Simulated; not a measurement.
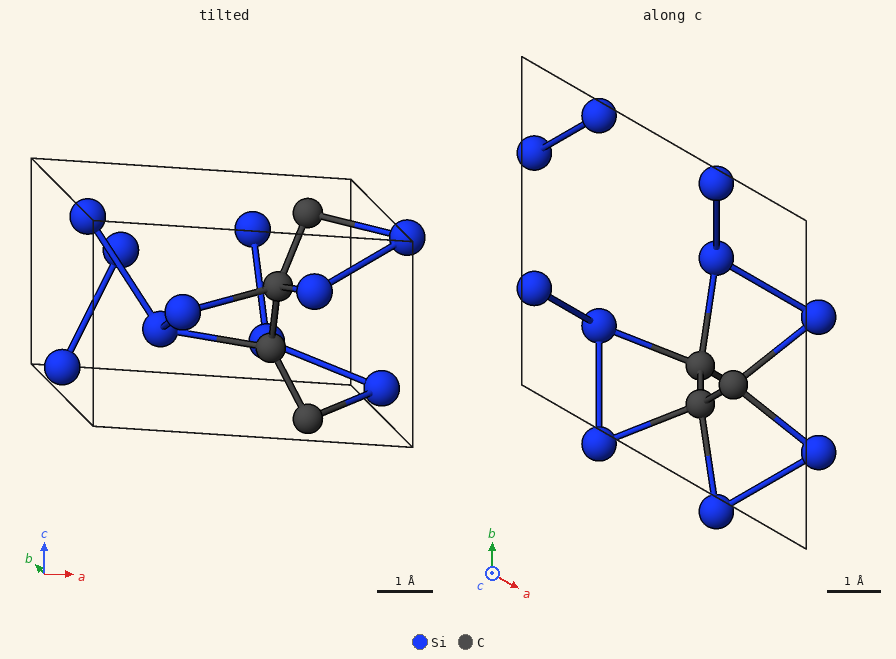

This ball-and-stick model is shown slightly off an axis and along the c axis. The conventional unit cell is outlined; an atom on or near a face, edge or corner is repeated at each equivalent position. Cell: a = 6.22 Å, b = 6.22 Å, c = 3.84 Å, α = 90.00°, β = 90.00°, γ = 120.00°.

The initial geometry was a structure type filled with these elements by a generator (whether the compound takes this form wasn't checked). Earlier steps of the study may have refined or changed the cell and positions. An electronic-structure calculation with the program was run on it.

Question: State composition, symmetry and coordination.

Answer: This is Si2C. It belongs to space group P3_112 (No. 151) and has a primitive hexagonal lattice. The cell comprises 3 formula units: 6 Si, 3 C. Numbers of contacts at bonding distance: Si 4 and C 4.

The calculation used an electronic-structure code, DFT PBE, scalar-relativistic, plane waves, PAW, with plane waves up to 420 eV, k-point mesh 6×6×10, Gaussian smearing of 0.1 eV, no spin polarisation.

Question: Metal or not?

Answer: No gap: in this calculation bands cross the Fermi level.

Question: What does a Bader analysis give?

Answer: Si +0.44 e; C -0.88 e.

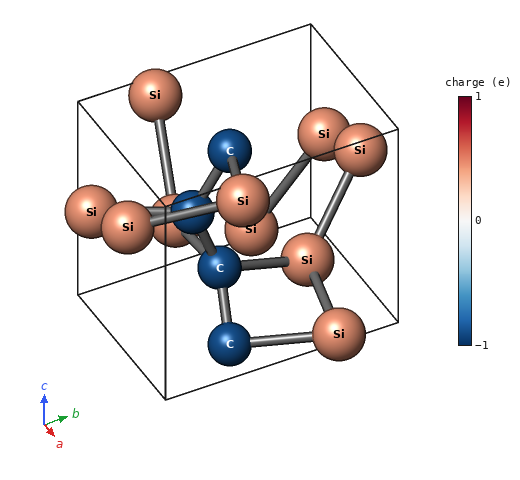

The atoms coloured by those charges. The run's cell of 9 atoms is drawn.

Question: Is this an equilibrium geometry for the method given?

Answer: Yes. All forces vanish to within 0.01 eV/Å. The pressure is 0.0 GPa, close to zero.

Cost: the PBE single point behind this (9 atoms in its input) took 5.2 min (wall time) on one thread of Arm Neoverse V1, with a peak memory of 0.64 GiB. Launch command: `dft run input.yaml --threads 1 --pin off --max-ram 2560MiB --backend cpu --events-out ev --progress --plain --runs-dir out`. The host was shared, and the program was a development build.
